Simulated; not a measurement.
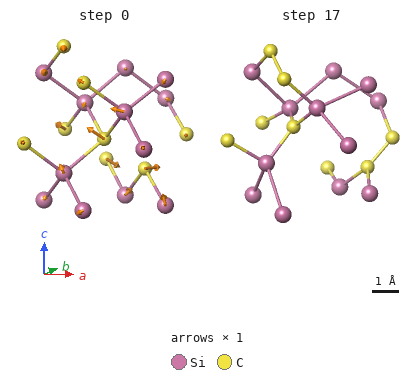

The structure of crystalline Si52C12 (a generated structure, set up in P1) before (left) and after (right) a relaxation, at one scale. The orange arrows give the displacements, at their true length.

A ball-and-stick model of the atoms within 4.2 Å of the atom that moves most (axes of the cell of the calculation (origin shifted)), seen slightly off an axis.

Method: DFT, PBEsol, PAW, plane waves. (plane-wave cutoff 420 eV; k-point mesh 1 × 1 × 1; mesh shifted by (0.5, 0.5, 0.5); no spin polarisation; cell relaxed at fixed shape; force threshold 0.03 eV/Å; at most 80 steps)

Q: What changed between the two?

A: A C atom moves most relative to the cell: 0.94 Å along [−1 −1 1]. By element the largest moves are C 0.94 Å, Si 0.69 Å. Cell: a = b = c 10.152 → 10.155 Å (0.0 %). Volume +0.1 %. Among the contacts that change: C–C 2.228 → 1.531 Å, C–C 2.200 → 1.624 Å, C–Si 2.179 → 1.797 Å, C–Si 2.221 → 1.841 Å. New near contacts form: C–C (2.20 → 1.62 Å), C–C (2.23 → 1.53 Å). Among the angles between lasting bonds that change: Si–Si–C 110.0° → 78.7°, Si–Si–Si 109.2° → 86.9°, Si–Si–Si 109.1° → 91.8°. The space group stays P1 (No. 1). After 14 accepted moves (17 points after the start) the energy has fallen by 25.418 eV per cell of the calculation. Largest force component: 5.5 eV/Å at the start, 0.028 eV/Å at the end. The pressure goes from 6.93 to 0.00 GPa. The line search rejected the trial steps at points 11, 12, 15 of the run, counted from 0.

Time and hardware: the run behind this (64 atoms in its input) took 82 s on 7 threads of Arm Neoverse V2. The command was `dft run in.yaml --threads 7 --pin off --max-ram 13300MiB --runs-dir r --events-out ev --progress --plain`. The host was shared, and the program was a development build.
